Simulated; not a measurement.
**Geometry relaxation, with input and output: MoPbO₄ (part 2 of 2)**

The same run, continued: MoPbO₄ (P2/m, 6 atoms in the cell); DFT, PBEsol, plane waves, PAW, no spin polarisation; cutoff 420 eV, 4×6×4 k-mesh, Fermi–Dirac smearing of 0.03 eV. The structure was built on a prototype by a generator; it need not be a known phase.

Geometry of the input (Å; fractional positions):
```
5.3822  0.0000  0.0000
0.0000  3.1823  0.0000
-1.2953  0.0000  5.2243
Mo 0.0000  0.0000  0.0000
Pb 0.5000  0.5000  0.5000
O  0.6633  0.0000  0.3385
O  0.1923  0.5000  0.1901
O  0.3367  0.0000  0.6615
O  0.8077  0.5000  0.8099
```

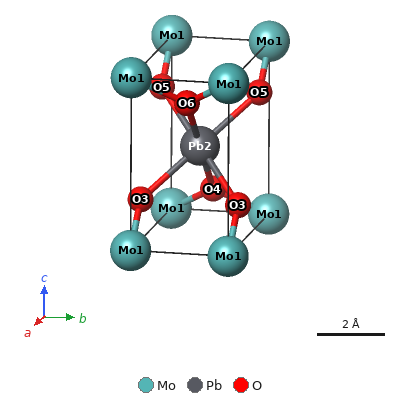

**Figure 1.** The geometry at step 9 of the log (ball-and-stick view of the cell of the calculation, seen slightly off an axis; atoms are numbered from 1 in the order of the input).

Output, continued
```
relax step  18: F+E_penalty+E_count = -18894.77556151 eV  Δ(F+E_penalty+E_count) = +2.358e-4 eV  max|allowed force component| = 1.186e-3 eV/Å  Δτ_max = 0.0011 Å  P = -0.006 GPa  Ω = 86.178 Å³  energy of the carried Pulay correction = -2.655e-4 eV  (5 SCF iters, dr2 threshold 4.90e-8 eV, accepted)
iter 1 solved again at ethr=1.79e-7 eV; its pass at ethr=3.10e-3 eV (dr2=9.29e-5 eV) is discarded
SCF iter   1: F=—  HF=-18894.775905 eV  |F-HF|=—  |Δ(HF+E_count)|=         —  Δρ=3.41e-5  dr2=4.94e-8  ethr=1.79e-7  ⟨swp⟩=3.3  Hψ=9147  notcnv=0
eigensolver tolerance schedule: the retry pair's looser diagonalisation over-reported the residual by 1878.07 of it (diagonalisation noise at 0.12 of the residual, at the tolerance the schedule requests for it); recorded, not acted on — ethr = c·dr2/N_el stays at c = 1.0e-1
preconditioner: auto → Resta (q_TF=auto, 2.508 Å⁻¹)  ε∞=5.6  [insulator: Δε(μ)=0.131 eV  Ē_g=12.314 eV  σ=0.030 eV  W_gap=0.80  n_scr=22 (ndim 8)  ℏωp=26.5 eV  f_vac=0.102  D(μ)=0.25/eV (n_scr^D=0)  ε∞_Penn≈5.6]
SCF iter   2: F=—  HF=-18894.775814 eV  |F-HF|=—  |Δ(HF+E_count)|=   9.19e-5  Δρ=1.75e-5  dr2=2.09e-8  ethr=9.50e-11  ⟨swp⟩=3.0  Hψ=2683  notcnv=0
SCF iter   3: F=—  HF=-18894.775817 eV  |F-HF|=—  |Δ(HF+E_count)|=   2.96e-6  Δρ=5.12e-6  dr2=2.23e-8  ethr=4.03e-11  ⟨swp⟩=2.0  Hψ=2106  notcnv=0
SCF iter   4: F=—  HF=-18894.775817 eV  |F-HF|=—  |Δ(HF+E_count)|=   2.93e-8  Δρ=1.57e-6  dr2=1.29e-9  ethr=4.03e-11  ⟨swp⟩=2.1  Hψ=1660  notcnv=0
SCF iter   5: F=—  HF=-18894.775817 eV  |F-HF|=—  |Δ(HF+E_count)|=   1.07e-8  Δρ=1.28e-6  dr2=1.26e-9  ethr=2.48e-12  ⟨swp⟩=2.0  Hψ=2120  notcnv=0
SCF iter   6: F=—  HF=-18894.775817 eV  |F-HF|=—  |Δ(HF+E_count)|=   3.08e-9  Δρ=4.74e-7  dr2=1.71e-10  ethr=2.42e-12  ⟨swp⟩=2.0  Hψ=1747  notcnv=0
SCF iter   7: F=-18894.775817 eV  HF=-18894.775817 eV  |F-HF|=6.18e-11  |Δ(HF+E_count)|=   1.06e-9  Δρ=1.20e-7  dr2=1.18e-11  ethr=1.00e-12  ⟨swp⟩=6.5  Hψ=6024  notcnv=0
SCF 19 converged in 7 iterations: F = -18894.775817 eV  dr2 = 1.18e-11
relax step  19: F+E_penalty+E_count = -18894.77581661 eV  Δ(F+E_penalty+E_count) = -2.551e-4 eV  max|allowed force component| = 1.215e-3 eV/Å  Δτ_max = 0.0000 Å  P = -0.003 GPa  Ω = 86.178 Å³  stress off target by 1.25e-2 GPa  SCF on the basis re-selected at this cell (its energy is not comparable with the rows above)  (7 SCF iters)
basis re-selected at this cell: Δ(F+E_penalty+E_count) = -2.551e-4 eV, ΔP = +0.002 GPa vs the last step (what re-selecting the basis moved, of the pressure what is left beyond the Pulay correction that the steps carried, after the strain that the cell walked since its last selection, with what the two solves' SCF thresholds leave and, on support functions, any second-order correction that the steps lacked; it is no measure of the basis error at this ecutwfc). This SCF's stress stands 1.25e-2 GPa from its target on what of the cell is left free (relax.cell.stress_tol is 5.00e-2 GPa) and its largest allowed force component is 1.22e-3 eV/Å (relax.f_tol is 1.00e-2 eV/Å): within both
SCF converged after 7 iterations
Free energy (F): -18894.775817 eV
Harris-Foulkes:  -18894.775817 eV  (|F-HF|=6.18e-11)
Internal energy: -18894.774984 eV  (E = F + TS)
E sigma→0 (E₀):  -18894.775400 eV
Entropy (-TS):   -0.000833 eV (-0.139 meV/atom)
Fermi energy:    8.601019 eV
--- Per-component energies (eV) ---
  E_band       = -304.374432
  E_kinetic    = 1419.953231
  E_local      = -4049.120273  (includes V_loc(G=0)·N_el)
  E_nonlocal   = 685.923531
  E_hartree    = 1492.876965
  E_xc         = -690.728864
  E_vxc        = -732.027175  (∫ρ·V_xc dr)
  E_paw        = -14003.308619  (= ΣΔE_a)
  E_vpaw       = -614.867514  (= ΣTr[D̂ρ^β])
  E_aug_tail   = 0.009757  (compensation charges beyond the density's cutoff)
  E_ewald      = -3750.793279
  E_core_change = 0.412568  (= ΣΔE_core)
  E_smearing   = -0.000833  (= −TS)
  E_closure    = 0.000000  (closes the sum)
  Σ components = -18894.775817   (vs F -18894.775817, Δ=0.00e0)
--- Forces (eV/Å), atoms counted from 1 ---
  atom   1  Mo     0.00000000     0.00000000     0.00000000
  atom   2  Pb     0.00000000     0.00000000    -0.00000000
  atom   3  O     -0.00029299     0.00000000     0.00013544
  atom   4  O     -0.00104659    -0.00000000    -0.00121549
  atom   5  O      0.00029299    -0.00000000    -0.00013544
  atom   6  O      0.00104659     0.00000000     0.00121549
  max |Σ_I F_I| component: 0.00e0 eV/Å
--- Stress (GPa, compression-positive) ---
        0.001917       0.000000      -0.010336
        0.000000      -0.007176       0.000000
       -0.010336       0.000000      -0.005035
  P = ⅓ Tr σ = -0.0034 GPa (-0.034 kbar)
--- Band table (eV; the first three rows and the last of 40) ---
  k-point 0: bands = ["-54.2187", "-28.3704", "-28.3497", "-28.1706", "-10.2863", "-9.6447", "-8.8024", "-8.3627", "-7.9243", "-7.3457", "-7.3314", "-7.2882", "-7.1223", "-0.5936", "2.2318", "2.2923", "3.0240", "4.7556", "4.7743", "5.3474", "5.6137", "5.7109", "6.3670", "6.5517", "6.8076", "7.5464", "9.3560", "10.5846", "10.6944", "12.9445", "14.2770", "14.2911"]
  k-point 1: bands = ["-54.2187", "-28.3705", "-28.3498", "-28.1706", "-10.2238", "-9.5400", "-8.9108", "-8.6056", "-7.8915", "-7.3457", "-7.3289", "-7.2882", "-6.9897", "-0.2221", "1.9015", "2.2239", "3.0913", "3.6629", "5.2346", "5.3283", "5.6989", "5.6991", "6.4621", "6.9235", "7.3975", "7.4771", "9.1998", "10.4616", "10.5763", "12.6192", "13.8481", "14.2325"]
  k-point 2: bands = ["-54.2187", "-28.3706", "-28.3498", "-28.1706", "-10.1547", "-9.3558", "-9.0326", "-8.8872", "-7.8764", "-7.3457", "-7.3265", "-7.2881", "-6.8711", "0.3035", "1.5577", "2.2159", "2.6527", "3.3575", "5.1589", "5.3256", "5.7470", "6.1797", "6.4722", "7.0460", "7.1794", "8.5361", "8.6685", "10.3319", "10.3938", "12.4963", "13.4989", "14.1928"]
  k-point 39: bands = ["-54.1866", "-28.6231", "-28.3377", "-28.2568", "-9.7028", "-9.1773", "-9.0626", "-8.9423", "-7.6350", "-7.2840", "-7.2083", "-7.1082", "-6.6072", "1.5039", "2.0251", "2.2409", "2.6845", "3.9874", "4.4815", "4.8906", "5.7064", "6.4119", "6.4261", "6.7159", "6.8021", "7.6195", "9.0652", "9.9862", "10.1666", "10.2306", "12.5847", "15.2413"]
--- Relaxed structure (16 steps of the walk, 14 accepted, 3 SCFs on fresh bases) ---
  F+E_penalty+E_count = -18894.77581661 eV   max|allowed force component| = 1.215e-3 eV/Å   (the final SCF, on the basis selected at the relaxed cell)
  cell:  # Å, volume = 86.1779 Å³
    - [5.246983763882931, 1.4544478663310071e-16, 0.6550250868838136]
    - [8.599660736615229e-17, 3.080373857172139, 2.5296143617858665e-17]
    - [-0.6269415008610097, 6.524829201369846e-18, 5.253644518359945]
  atoms:
    - { symbol: Mo, position: [-1.480996070772089e-19, 2.1119070945886366e-34, 2.914098368991232e-19] }
    - { symbol: Pb, position: [0.5000000000000001, 0.5, 0.5] }
    - { symbol: O, position: [0.7541497127798794, -3.353700566811418e-17, 0.2464682911357102] }
    - { symbol: O, position: [0.16853628728263975, 0.5, 0.16792258874663135] }
    - { symbol: O, position: [0.2458502872201206, 3.353700566811418e-17, 0.7535317088642898] }
    - { symbol: O, position: [0.8314637127173605, 0.49999999999999994, 0.8320774112533689] }
```

File v_z.tsv
```
# z_ang	v_es[eV]	v_tot[eV]
# format = dft-planar-average/11
# xc	pbesol
# density_cutoff_ev	1680
# datasets	Mo=:simpson_from_first_knot:soft:shift=-753884	Pb=:simpson_from_first_knot:soft:shift=-1150160	O=:simpson_from_first_knot:soft:shift=-234619
# lattice	5.246983764	0.000000000	0.655025087
# lattice	0.000000000	3.080373857	0.000000000
# lattice	-0.626941501	0.000000000	5.253644518
# sites	6
# site	42	-0.000000000	0.000000000	0.000000000
# site	82	2.310021132	1.540186929	2.954334803
# site	8	3.802490098	0.000000000	1.788843768
# site	8	0.779029523	1.540186929	0.992601084
# site	8	0.817552165	0.000000000	4.119825837
# site	8	3.841012740	1.540186929	4.916068521
0.000000	6.941396e-1	-9.708853e0
0.146970	1.020916e0	-9.440415e0
0.293940	1.545904e0	-9.056093e0
0.440910	2.206371e0	-8.574401e0
0.587880	3.120381e0	-7.845095e0
0.734850	3.655220e0	-7.490747e0
0.881820	3.953901e0	-7.338590e0
1.028790	4.310531e0	-7.051909e0
1.175760	4.848978e0	-6.450186e0
1.322730	5.704084e0	-5.361935e0
1.469700	6.873634e0	-3.814422e0
1.616670	7.697547e0	-2.571654e0
1.763640	7.487285e0	-2.414340e0
1.910610	6.770270e0	-2.870670e0
2.057580	5.675634e0	-3.853346e0
2.204550	4.543467e0	-5.016949e0
2.351520	3.830843e0	-5.811234e0
2.498490	3.459190e0	-6.258471e0
2.645460	3.353903e0	-6.412869e0
2.792430	3.459190e0	-6.258471e0
2.939400	3.830843e0	-5.811234e0
3.086370	4.543467e0	-5.016949e0
3.233340	5.675634e0	-3.853346e0
3.380310	6.770270e0	-2.870670e0
3.527280	7.487285e0	-2.414340e0
3.674250	7.697547e0	-2.571654e0
3.821220	6.873634e0	-3.814422e0
3.968190	5.704084e0	-5.361935e0
4.115160	4.848978e0	-6.450186e0
4.262130	4.310531e0	-7.051909e0
4.409100	3.953901e0	-7.338590e0
4.556070	3.655220e0	-7.490747e0
4.703040	3.120381e0	-7.845095e0
4.850010	2.206371e0	-8.574401e0
4.996980	1.545904e0	-9.056093e0
5.143950	1.020916e0	-9.440415e0
```

Trajectory as extended XYZ (Å, eV, eV/Å), 19 frames, from step=1 to step=19
```
6
Lattice="5.3822 0.0000 0.0000 0.0000 3.1823 0.0000 -1.2953 0.0000 5.2243" Properties=species:S:1:pos:R:3:forces:R:3 step=1 energy=-18889.43812 pressure_GPa=-1.35
Mo    0.0000    0.0000    0.0000    0.0000   0.0000   0.0000
Pb    2.0434    1.5911    2.6121    0.0000   0.0000   0.0000
O     3.1317    0.0000    1.7683    1.5133   0.0000  -1.1750
O     0.7887    1.5911    0.9932   -2.8302   0.0000  -3.6105
O     0.9552    0.0000    3.4560   -1.5133   0.0000   1.1750
O     3.2981    1.5911    4.2311    2.8302   0.0000   3.6105
6
Lattice="5.2611 0.0000 0.1807 0.0000 3.1572 0.0000 -1.0907 0.0000 5.1499" Properties=species:S:1:pos:R:3:forces:R:3 step=2 energy=-18891.09873 pressure_GPa=-3.53
Mo    0.0000    0.0000    0.0000    0.0000   0.0000   0.0000
Pb    2.0852    1.5786    2.6653    0.0000   0.0000   0.0000
O     3.2175    0.0000    1.7876    1.2729   0.0000  -0.9965
O     0.7442    1.5786    0.9374   -0.9755   0.0000  -1.2365
O     0.9529    0.0000    3.5430   -1.2729   0.0000   0.9965
O     3.4261    1.5786    4.3932    0.9755   0.0000   1.2365
6
Lattice="5.1268 0.0000 0.3467 0.0000 3.1553 0.0000 -0.8973 0.0000 5.0592" Properties=species:S:1:pos:R:3:forces:R:3 step=3 energy=-18892.16796 pressure_GPa=-2.59
Mo    0.0000    0.0000    0.0000    0.0000   0.0000   0.0000
Pb    2.1148    1.5777    2.7030    0.0000   0.0000   0.0000
O     3.2635    0.0000    1.8122    1.5885   0.0000  -1.2443
O     0.7275    1.5777    0.9174   -0.2910   0.0000  -0.3617
O     0.9660    0.0000    3.5937   -1.5885   0.0000   1.2443
O     3.5020    1.5777    4.4885    0.2910   0.0000   0.3617
6
Lattice="4.9913 0.0000 0.5097 0.0000 3.1686 0.0000 -0.7065 0.0000 4.9669" Properties=species:S:1:pos:R:3:forces:R:3 step=4 energy=-18893.15248 pressure_GPa=0.96
Mo    0.0000    0.0000    0.0000    0.0000   0.0000   0.0000
Pb    2.1424    1.5843    2.7383    0.0000   0.0000   0.0000
O     3.3022    0.0000    1.8386    1.9407   0.0000  -1.5167
O     0.7211    1.5843    0.9106    0.0878   0.0000   0.1212
O     0.9826    0.0000    3.6380   -1.9407   0.0000   1.5167
O     3.5636    1.5843    4.5660   -0.0878   0.0000  -0.1212
6
Lattice="4.9576 0.0000 0.6823 0.0000 3.2341 0.0000 -0.5308 0.0000 4.9812" Properties=species:S:1:pos:R:3:forces:R:3 step=5 energy=-18894.28185 pressure_GPa=0.29
Mo    0.0000    0.0000    0.0000    0.0000   0.0000   0.0000
Pb    2.2134    1.6170    2.8318    0.0000   0.0000   0.0000
O     3.4587    0.0000    1.8683    1.4388   0.0000  -1.1351
O     0.7460    1.6170    0.9443   -0.1661   0.0000  -0.2238
O     0.9681    0.0000    3.7953   -1.4388   0.0000   1.1351
O     3.6808    1.6170    4.7193    0.1661   0.0000   0.2238
6
Lattice="4.9593 0.0000 0.7466 0.0000 3.2382 0.0000 -0.4688 0.0000 5.0002" Properties=species:S:1:pos:R:3:forces:R:3 step=6 energy=-18894.08097 pressure_GPa=12.16 accepted=F
Mo    0.0000    0.0000    0.0000    0.0000   0.0000   0.0000
Pb    2.2453    1.6191    2.8734    0.0000   0.0000   0.0000
O     3.6027    0.0000    1.8236   -2.8533   0.0000   2.2576
O     0.7541    1.6191    0.9548    0.2557   0.0000   0.2953
O     0.8878    0.0000    3.9233    2.8533   0.0000  -2.2576
O     3.7364    1.6191    4.7920   -0.2557   0.0000  -0.2953
6
Lattice="5.0545 0.0000 0.6531 0.0000 3.2027 0.0000 -0.5825 0.0000 5.0701" Properties=species:S:1:pos:R:3:forces:R:3 step=7 energy=-18894.51449 pressure_GPa=-1.29
Mo    0.0000    0.0000    0.0000    0.0000   0.0000   0.0000
Pb    2.2360    1.6014    2.8616    0.0000   0.0000   0.0000
O     3.5807    0.0000    1.8219    1.0455   0.0000  -0.8317
O     0.7584    1.6014    0.9589   -0.1394   0.0000  -0.1930
O     0.8913    0.0000    3.9012   -1.0455   0.0000   0.8317
O     3.7136    1.6014    4.7642    0.1394   0.0000   0.1930
6
Lattice="5.1070 0.0000 0.6315 0.0000 3.1358 0.0000 -0.6161 0.0000 5.2004" Properties=species:S:1:pos:R:3:forces:R:3 step=8 energy=-18894.67585 pressure_GPa=-0.91
Mo    0.0000    0.0000    0.0000    0.0000   0.0000   0.0000
Pb    2.2455    1.5679    2.9159    0.0000   0.0000   0.0000
O     3.6478    0.0000    1.7662    0.4977   0.0000  -0.3459
O     0.7720    1.5679    0.9902   -0.1582   0.0000  -0.1495
O     0.8431    0.0000    4.0656   -0.4977   0.0000   0.3459
O     3.7189    1.5679    4.8417    0.1582   0.0000   0.1495
6
Lattice="5.2271 0.0000 0.5928 0.0000 3.0193 0.0000 -0.6825 0.0000 5.3111" Properties=species:S:1:pos:R:3:forces:R:3 step=9 energy=-18894.64365 pressure_GPa=2.72 accepted=F
Mo    0.0000    0.0000    0.0000    0.0000   0.0000   0.0000
Pb    2.2723    1.5096    2.9520    0.0000   0.0000   0.0000
O     3.8083    0.0000    1.7090   -0.9190   0.0000   0.6778
O     0.7808    1.5096    1.0190   -0.0026   0.0000  -0.1290
O     0.7363    0.0000    4.1949    0.9190   0.0000  -0.6778
O     3.7639    1.5096    4.8849    0.0026   0.0000   0.1290
6
Lattice="5.1847 0.0000 0.5839 0.0000 3.0911 0.0000 -0.6809 0.0000 5.2020" Properties=species:S:1:pos:R:3:forces:R:3 step=10 energy=-18894.71565 pressure_GPa=0.66
Mo    0.0000    0.0000    0.0000    0.0000   0.0000   0.0000
Pb    2.2519    1.5456    2.8930    0.0000   0.0000   0.0000
O     3.7358    0.0000    1.7192    0.1531   0.0000  -0.1060
O     0.7711    1.5456    0.9836    0.0255   0.0000   0.0450
O     0.7680    0.0000    4.0668   -0.1531   0.0000   0.1060
O     3.7327    1.5456    4.8023   -0.0255   0.0000  -0.0450
6
Lattice="5.2406 0.0000 0.6193 0.0000 3.0833 0.0000 -0.6601 0.0000 5.2324" Properties=species:S:1:pos:R:3:forces:R:3 step=11 energy=-18894.71769 pressure_GPa=-0.54
Mo    0.0000    0.0000    0.0000    0.0000   0.0000   0.0000
Pb    2.2903    1.5417    2.9259    0.0000   0.0000   0.0000
O     3.8001    0.0000    1.7547   -0.0632   0.0000   0.0358
O     0.7789    1.5417    0.9912   -0.0195   0.0000  -0.0438
O     0.7804    0.0000    4.0971    0.0632   0.0000  -0.0358
O     3.8017    1.5417    4.8605    0.0195   0.0000   0.0438
6
Lattice="5.2223 0.0000 0.6151 0.0000 3.0858 0.0000 -0.6597 0.0000 5.2201" Properties=species:S:1:pos:R:3:forces:R:3 step=12 energy=-18894.72076 pressure_GPa=0.01
Mo    0.0000    0.0000    0.0000    0.0000   0.0000   0.0000
Pb    2.2813    1.5429    2.9176    0.0000   0.0000   0.0000
O     3.7792    0.0000    1.7489   -0.0054   0.0000   0.0034
O     0.7762    1.5429    0.9882    0.0053   0.0000   0.0058
O     0.7834    0.0000    4.0864    0.0054   0.0000  -0.0034
O     3.7864    1.5429    4.8471   -0.0053   0.0000  -0.0058
6
Lattice="5.2223 0.0000 0.6151 0.0000 3.0858 0.0000 -0.6597 0.0000 5.2201" Properties=species:S:1:pos:R:3:forces:R:3 step=13 energy=-18894.76883 pressure_GPa=0.63
Mo    0.0000    0.0000    0.0000    0.0000   0.0000   0.0000
Pb    2.2813    1.5429    2.9176    0.0000   0.0000   0.0000
O     3.7792    0.0000    1.7489   -0.0101   0.0000   0.0072
O     0.7762    1.5429    0.9882    0.0131   0.0000   0.0157
O     0.7834    0.0000    4.0864    0.0101   0.0000  -0.0072
O     3.7864    1.5429    4.8471   -0.0131   0.0000  -0.0157
6
Lattice="5.2423 0.0000 0.6546 0.0000 3.0825 0.0000 -0.6262 0.0000 5.2507" Properties=species:S:1:pos:R:3:forces:R:3 step=14 energy=-18894.77259 pressure_GPa=0.13
Mo    0.0000    0.0000    0.0000    0.0000   0.0000   0.0000
Pb    2.3080    1.5412    2.9526    0.0000   0.0000   0.0000
O     3.7991    0.0000    1.7902    0.0014   0.0000  -0.0004
O     0.7781    1.5412    0.9887    0.0378   0.0000   0.0500
O     0.8170    0.0000    4.1151   -0.0014   0.0000   0.0004
O     3.8380    1.5412    4.9166   -0.0378   0.0000  -0.0500
6
Lattice="5.2434 0.0000 0.6520 0.0000 3.0810 0.0000 -0.6290 0.0000 5.2511" Properties=species:S:1:pos:R:3:forces:R:3 step=15 energy=-18894.77287 pressure_GPa=0.02
Mo    0.0000    0.0000    0.0000    0.0000   0.0000   0.0000
Pb    2.3072    1.5405    2.9516    0.0000   0.0000   0.0000
O     3.8005    0.0000    1.7873   -0.0058   0.0000   0.0044
O     0.7799    1.5405    0.9912    0.0022   0.0000   0.0033
O     0.8139    0.0000    4.1158    0.0058   0.0000  -0.0044
O     3.8346    1.5405    4.9119   -0.0022   0.0000  -0.0033
6
Lattice="5.2447 0.0000 0.6523 0.0000 3.0805 0.0000 -0.6290 0.0000 5.2513" Properties=species:S:1:pos:R:3:forces:R:3 step=16 energy=-18894.77284 pressure_GPa=-0.00
Mo    0.0000    0.0000    0.0000    0.0000   0.0000   0.0000
Pb    2.3079    1.5402    2.9518    0.0000   0.0000   0.0000
O     3.8008    0.0000    1.7869    0.0015   0.0000  -0.0013
O     0.7794    1.5402    0.9920    0.0000   0.0000   0.0003
O     0.8149    0.0000    4.1168   -0.0015   0.0000   0.0013
O     3.8364    1.5402    4.9117    0.0000   0.0000  -0.0003
6
Lattice="5.2447 0.0000 0.6523 0.0000 3.0805 0.0000 -0.6290 0.0000 5.2513" Properties=species:S:1:pos:R:3:forces:R:3 step=17 energy=-18894.77580 pressure_GPa=0.06
Mo    0.0000    0.0000    0.0000    0.0000   0.0000   0.0000
Pb    2.3079    1.5402    2.9518    0.0000   0.0000   0.0000
O     3.8008    0.0000    1.7869    0.0014   0.0000  -0.0013
O     0.7794    1.5402    0.9920    0.0000   0.0000   0.0003
O     0.8149    0.0000    4.1168   -0.0014   0.0000   0.0013
O     3.8364    1.5402    4.9117    0.0000   0.0000  -0.0003
6
Lattice="5.2470 0.0000 0.6550 0.0000 3.0804 0.0000 -0.6269 0.0000 5.2536" Properties=species:S:1:pos:R:3:forces:R:3 step=18 energy=-18894.77556 pressure_GPa=-0.01
Mo    0.0000    0.0000    0.0000    0.0000   0.0000   0.0000
Pb    2.3100    1.5402    2.9543    0.0000   0.0000   0.0000
O     3.8025    0.0000    1.7888   -0.0003   0.0000   0.0001
O     0.7790    1.5402    0.9926   -0.0010   0.0000  -0.0012
O     0.8176    0.0000    4.1198    0.0003   0.0000  -0.0001
O     3.8410    1.5402    4.9161    0.0010   0.0000   0.0012
6
Lattice="5.2470 0.0000 0.6550 0.0000 3.0804 0.0000 -0.6269 0.0000 5.2536" Properties=species:S:1:pos:R:3:forces:R:3 step=19 energy=-18894.77582 pressure_GPa=-0.00
Mo    0.0000    0.0000    0.0000    0.0000   0.0000   0.0000
Pb    2.3100    1.5402    2.9543    0.0000   0.0000   0.0000
O     3.8025    0.0000    1.7888   -0.0003   0.0000   0.0001
O     0.7790    1.5402    0.9926   -0.0010   0.0000  -0.0012
O     0.8176    0.0000    4.1198    0.0003   0.0000  -0.0001
O     3.8410    1.5402    4.9161    0.0010   0.0000   0.0012
```

Key numbers

| quantity | value |
| --- | --- |
| outcome | converged |
| space group (tolerance 0.01 Å) | P2/m (10) → Cmmm (65) |
| electrons treated | 52 |
| free energy | −18894.7758 eV |
| Fermi energy | 8.601 eV |
| band gap | 0.13 eV |
| pressure | 0.00 GPa |
| final volume | 86.18 Å³ |
| largest force (length of the vector) at the end | 0.002 eV/Å |
| final cell | a = 5.288 Å, b = 3.080 Å, c = 5.291 Å, α = 90.00°, β = 89.69°, γ = 90.00° |
| hardware | 2 threads of Arm Neoverse V2, 24 GiB of memory available, shared host |
| wall time | 66 s (CPU time 2.2 min) |
| peak memory | 0.45 GiB |

Spin–orbit coupling is left out, which matters for Pb.
